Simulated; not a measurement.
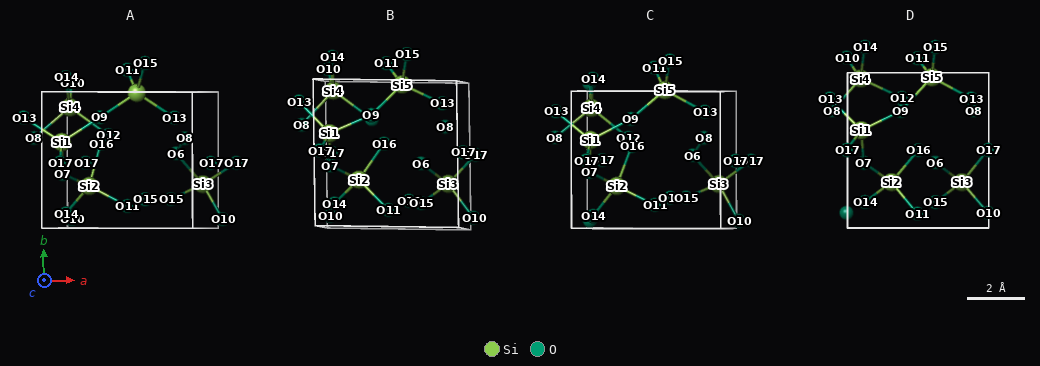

4 geometries from one relaxation of solid Si$_{5}$O$_{12}$ (a generated structure, set up in P1) (coarse preliminary run), in shuffled order. A ball-and-stick model of the cell of the calculation (origin shifted), seen along the c axis.

Case: 1 of 6 Si atoms taken out at random.

The calculation used DFT PBE, scalar-relativistic, plane waves, PAW. (plane-wave cutoff 420 eV; k-point mesh 3 × 3 × 2; occupations gaussian; smearing width 0.1 eV; mesh shifted by (0, 0, 0.5); no spin polarisation; cell and atoms relaxed; force threshold 0.04 eV/Å; at most 50 steps)

**Order the frames from highest to lowest energy.**

D, B, C, A. They are steps 0, 5, 12, 28, at +274 meV per atom, +161 meV per atom, +11.0 meV per atom relative to the last. The largest move relative to the cell is that of O16, 1.21 Å roughly along [−2 1 0]. By element the largest moves are O 1.21 Å, Si 0.57 Å. Cell: a 5.020 → 5.378 Å (+7.1 %), b 5.510 → 4.836 Å (−12.2 %), c 8.695 → 9.120 Å (+4.9 %), β 90.0° → 101.4°, γ 90.0° → 90.2°. Volume −3.3 %. Among the contacts that change: Si4–O16 3.611 → 2.316 Å, O6–O8 2.696 → 1.465 Å, O12–O16 2.678 → 1.488 Å, Si5–O9 1.724 → 1.627 Å. New near contacts form, among them: O12–O16 (2.68 → 1.49 Å), O6–O8 (2.70 → 1.47 Å). Among the angles between lasting bonds that change: Si1–O9–Si5 143.4° → 166.5°, Si2–O11–Si5 148.4° → 133.1°, Si1–O17–Si3 148.5° → 133.5°. The space group stays P1 (No. 1). The energy falls by 274 meV per atom in 23 accepted moves (28 points after the start). Largest force component: 2.6 eV/Å at the start, 0.036 eV/Å at the end. Pressure: 2.24 GPa at the start and 0.04 GPa at the end. The line search rejected the trial steps at points 10, 16 of the run, counted from 0. At 3 points the geometry stayed and the basis and grid were re-selected for the new cell (energy shift of 6.6 meV per atom at most each time). Cost: 70 s on 4 threads of Intel(R) Xeon(R) 6975P-C (Granite Rapids) (shared host), peak memory 0.69 GiB.
